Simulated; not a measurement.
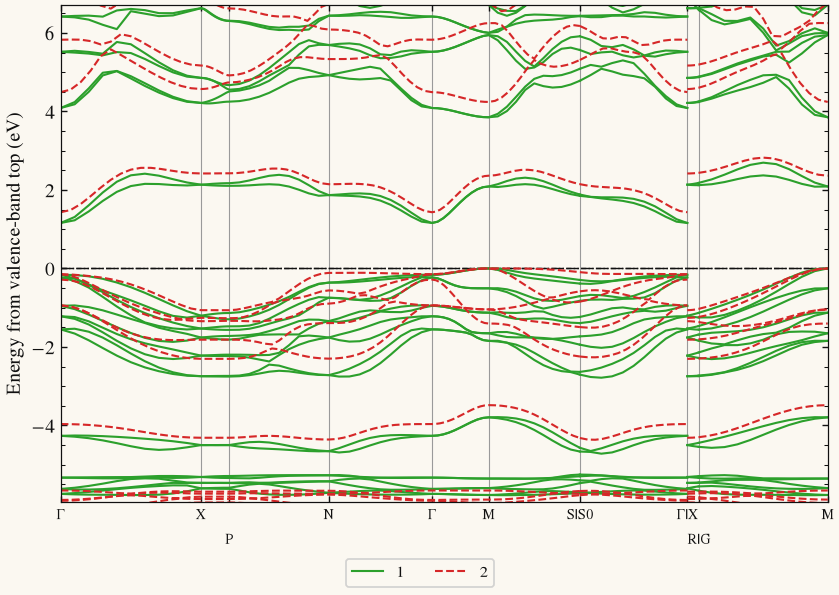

Band structures of HgI2, space group I-4m2, 3 atoms in the cell, by two methods on the same cell. Each is counted from its own valence-band top.

### Which curve is which? The methods: PBE+D3(BJ), PBE+D3(BJ)+SOC.

1 is PBE+D3(BJ)+SOC; 2 is PBE+D3(BJ). PBE+D3(BJ)+SOC gives a gap of 1.16 eV along the path and PBE+D3(BJ) gives a gap of 1.43 eV along the path. Spin-orbit coupling splits levels that are degenerate without it.

Settings. PBE+D3(BJ)+SOC: DFT PBE+D3(BJ), spin-orbit coupling, plane waves, PAW, 10×10×10 k mesh, 420 eV cutoff. PBE+D3(BJ): DFT PBE+D3(BJ), scalar-relativistic, plane waves, PAW, no spin polarisation, 10×10×10 k mesh, 420 eV cutoff, Gaussian smearing of 0.02 eV.

The structure is an invented one, so it need not be a known or stable phase.

Wall-clock times with 3 atoms in the input: PBE+D3(BJ) single point, 89 s; PBE+D3(BJ) single point with spin-orbit coupling, 3 min. They ran on one thread of AMD EPYC 9R45 (Zen 5). Each time covers all that its run computed. The hosts were shared, and the program was a development build.
